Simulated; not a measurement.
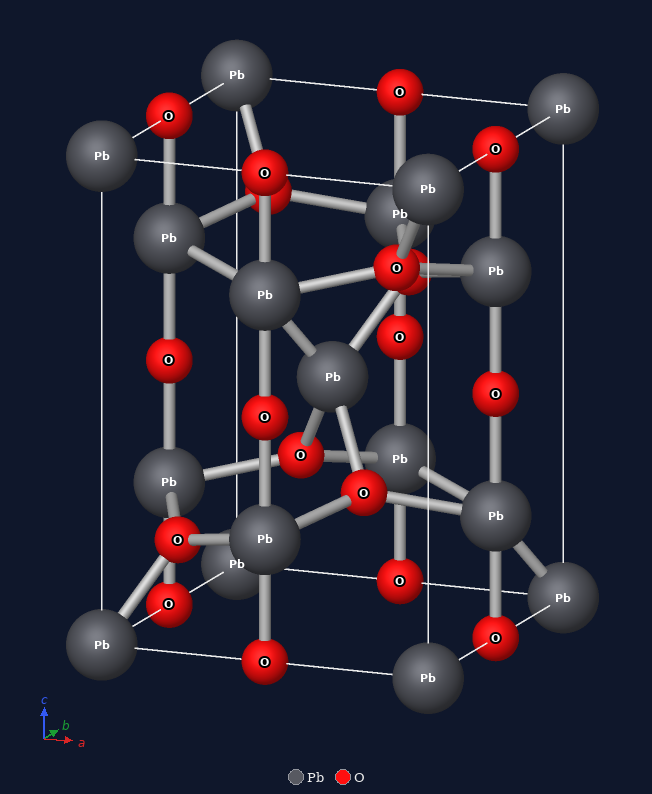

Shown here is a ball-and-stick view of the crystal, taken slightly off an axis. Thin lines show the conventional unit cell, with boundary atoms drawn in all their periodic places. Cell: a = 5.92 Å, b = 5.92 Å, c = 8.45 Å, α = 90.00°, β = 90.00°, γ = 90.00°.

Origin of the cell: a structure type filled with these elements by a generator (whether the compound takes this form wasn't checked). Earlier steps of the study may have refined or changed the cell and positions. An electronic-structure calculation with the program was run on it.

Describe the arrangement of the atoms.

The material is PbO2. Symmetry: I-42m (No. 121), body-centred tetragonal lattice. Counting shared atoms by their share gives 6 Pb, 12 O, or 18 atoms. Pb takes two kinds of site: 2a with four O at about 2.2 Å; 4d with six O in a distorted octahedral arrangement at about 2.1 to 2.3 Å. O takes two kinds of site: 8i with three Pb at about 2.2 to 2.3 Å; 4c with two Pb in a linear arrangement at about 2.1 Å. The bonds build a three-dimensional framework.

Level of theory and settings: unnamed code, DFT PBE, scalar-relativistic, plane waves, PAW, a kinetic-energy cutoff of 420 eV, k-points about 0.15 Å⁻¹ apart, Gaussian smearing of 0.1 eV, no spin polarisation.

What is the band gap, if any?

No gap: in this calculation bands cross the Fermi level.

State the Bader charges by element.

Pb +1.86 to +2.03 e; O -1.03 to -0.97 e.

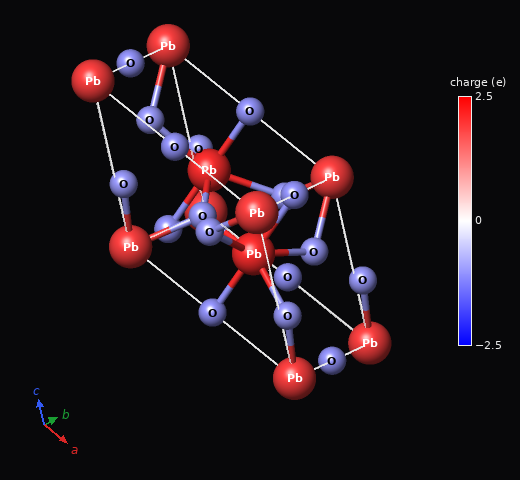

The atoms coloured by those charges. The run's cell of 9 atoms is drawn in a reduced setting, so axes and origin can differ from the first picture.

Is this an equilibrium geometry for the method given?

Yes. The largest force is 0.01 eV/Å. The pressure is 0.0 GPa, close to zero.

Time and hardware: the PBE single point behind this (9 atoms in its input) took 5.2 min (wall time) on one thread of Intel Xeon Platinum 8375C (Ice Lake), with a peak memory of 1.2 GiB. Command: `dft run input.yaml --threads 1 --pin off --max-ram 2560MiB --backend cpu --events-out ev --progress --plain --runs-dir out`. The host was shared, so the time is rough. The program was a development build.
